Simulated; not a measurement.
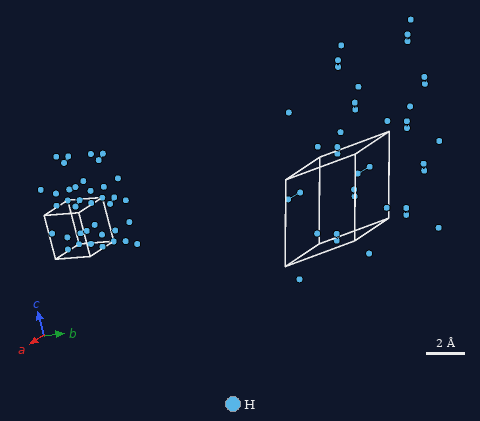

Two geometries of solid H (built on the fcc_225 type) (coarse preliminary run), drawn at one scale. One is the start of a relaxation, the other its converged end. Style: ball-and-stick. Shown: the cell of the calculation, reduced to other axes, repeated 1 × 2 × 2 with one cell outlined, slightly off an axis. Lengths and directions refer to the drawn axes.

Theory: DFT PBE, scalar-relativistic, plane waves, PAW. Settings: plane-wave cutoff 420 eV; k-point mesh 8 × 8 × 8; occupations gaussian; smearing width 0.1 eV; no spin polarisation; cell and atoms relaxed; force threshold 0.015 eV/Å; at most 120 steps.

Question: Which one is relaxed?

Answer: The right one is the relaxed one. Case: fcc type (Fm-3m, No. 225); cell x8, atoms moved at random (sigma 0.15 Å) and cell strained at random (1.5 %), then relaxed without symmetry. Over 53 accepted moves (66 points after the start) the energy falls by 9.324 eV per cell of the calculation. Largest force component: 1.1 eV/Å at the start, 0.0056 eV/Å at the end. Pressure: 8.85 GPa at the start and 0.05 GPa at the end. The line search rejected the trial steps at points 7, 17, 20, 27, 35, 38, 41, 51 and more of the run, counted from 0. The SCF was repeated 3 times at an unchanged geometry on a basis and grid sized afresh for the cell, which shifted the energy by 0.656 eV per cell of the calculation at most. The atom that moves furthest relative to the cell is an H atom (1.48 Å roughly along [1 0 −1]). Cell: a 3.158 → 4.729 Å (+49.8 %), b 3.158 → 6.098 Å (+93.1 %), c 3.200 → 6.054 Å (+89.2 %), α 62.2° → 47.7°, β 61.5° → 67.2°, γ 61.4° → 66.6°. Volume +398.2 %. Near-neighbour distances that change, for instance: H–H 1.586 → 0.751 Å, H–H 1.320 → 0.751 Å, H–H 1.228 → 0.751 Å. New near contacts form: H–H (1.23 → 0.75 Å), H–H (1.32 → 0.75 Å), H–H (1.58 → 0.75 Å), H–H (1.59 → 0.75 Å). The space group stays P1 (No. 1). The run took roughly 6 core-minutes on a shared host.
